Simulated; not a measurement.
Input file:

```
crystal:
  lattice:
    - [0.0170629008, 2.7002979176, 2.7002979176]
    - [2.7002979176, 0.0170629008, 2.7002979176]
    - [2.7002979176, 2.7002979176, 0.0170629008]
  atoms:
    - { symbol: Ge, position: [0.0, 0.0, 0.0] }
    - { symbol: S, position: [0.5, 0.5, 0.5] }
kpoints:
  mp_grid: { grid: [8, 8, 8] }
  band_path:
    path:
      - [0.0, 0.0, 0.0]
      - [0.5, 0.0, 0.5]
      - [0.625, 0.25, 0.625]
      - [0.375, 0.375, 0.75]
      - [0.5, 0.5, 0.5]
      - [0.5, 0.25, 0.75]
      - [0.488118, -0.491048, -0.489746]
      - [-0.025716, -0.011068, 0.483724]
    npoints: 1
hamiltonian:
  xc: r2scan
scf:
  occupations: { method: fermi_dirac, width: 0.02 }
  n_extra_bands: 4
output:
  forces: true
  stress: true
  eigenvalues: true
  write_density: true
  write_potential: true
  elf: true
  volumetric_format: npy
```

Launched as:

```sh
dft run input.yaml --threads 2 --pin off --max-ram 2211MiB --backend cpu --events-out ev --progress --plain --runs-dir out
```

Below, planes, directions and counts refer to the conventional cell (a = 3.79 Å, b = 3.79 Å, c = 9.38 Å, α = 90.00°, β = 90.00°, γ = 120.00°).

Space group R-3m; started from the rocksalt prototype, which need not be the ambient phase; changed on purpose from its base cell (epitaxial 111 strain -0.5%).

Computed with DFT, r2SCAN, plane waves, PAW.

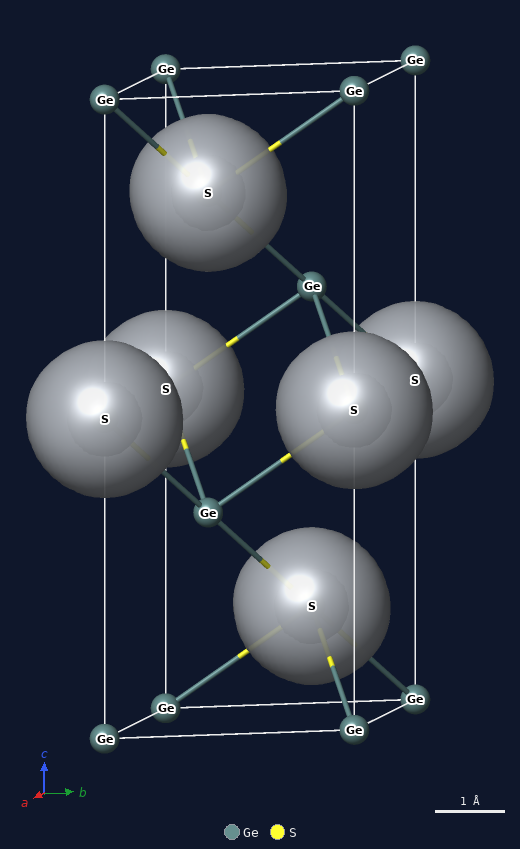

GeS. Isosurface of the electron localisation function at 0.7 (grey), seen slightly off an axis. Core shells and regions of very low density are left out. Sticks mark near contacts.

Core electrons are frozen (PAW), and the valence fields are smoothed inside the atomic spheres.

### Identify the bonds, lone pairs and shells in this picture.

At this value the surface marks out three regions wrapped around S (the valence shell of each), counted in one cell of 6 atoms. Any copies at cell faces, edges or corners count once.

Values along some short contacts:
Ge–S (2.69 Å): the ELF peaks at about 0.85 in the valence shell of S, 0.8 Å from its nucleus, and drops to about 0.40 between the two atoms.

Run time: the r2SCAN single point behind this (2 atoms in its input) took 5.2 s of wall time on 2 threads of Intel Xeon Platinum 8488C (Sapphire Rapids). The host was shared with other jobs. The program was a development build.
